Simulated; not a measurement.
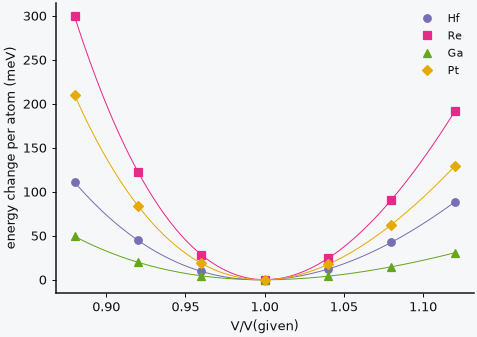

Plotted: energy change per atom against V/V(given), with one curve for each element, for Ga, Hf, Pt and Re (all in space group Im-3m (No. 229)).

Computed with an electronic-structure code: plane-wave DFT, scalar-relativistic PAW made under PBE with cores redone for the functional, no dispersion; the given relaxed cell is scaled uniformly, energy at zero smearing counts from the unscaled cell, pressure at the given Fermi-Dirac smearing is positive in compression. Level: revPBE, no spin polarisation.

- wave cutoff: 420 eV
- smearing width: 0.1 eV

Settings that differ: Hf: k mesh 14×14×14; Re: k mesh 16×16×16; Ga: k mesh 15×15×15; Pt: k mesh 16×16×16; V(given) differs: Hf 22.83 Å³/atom, Re 15.21 Å³/atom, Ga 19.70 Å³/atom, Pt 16.05 Å³/atom.

Question: Order the curves by fitted bulk modulus, smallest first.

Answer: Ga 43, Hf 96, Pt 225, Re 346 GPa.

The computed values:

Hf:
```tsv
V/V(given)	energy change per atom (meV)
0.88	111
0.92	45
0.96	10
1.00	0
1.04	12
1.08	43
1.12	88
```

Re:
```tsv
V/V(given)	energy change per atom (meV)
0.88	300
0.92	123
0.96	29
1.00	0
1.04	24
1.08	91
1.12	191
```

Ga:
```tsv
V/V(given)	energy change per atom (meV)
0.88	49.36
0.92	19.92
0.96	4.53
1.00	0.00
1.04	4.05
1.08	14.79
1.12	30.66
```

Pt:
```tsv
V/V(given)	energy change per atom (meV)
0.88	210
0.92	84
0.96	19
1.00	0
1.04	17
1.08	63
1.12	129
```

Timing: 28 timed runs behind this (revPBE equation of state) took 0.71 to 1.9 s of wall time each (median 0.92 s), on 2 threads of various Arm Neoverse and Intel Xeon processors. Launch command of the longest: `dft run input.yaml --threads 2 --pin off --max-ram 5120MiB --backend cpu --events-out ev --progress --plain --runs-dir out`. The hosts were shared, so the times are rough. The program was a development build.
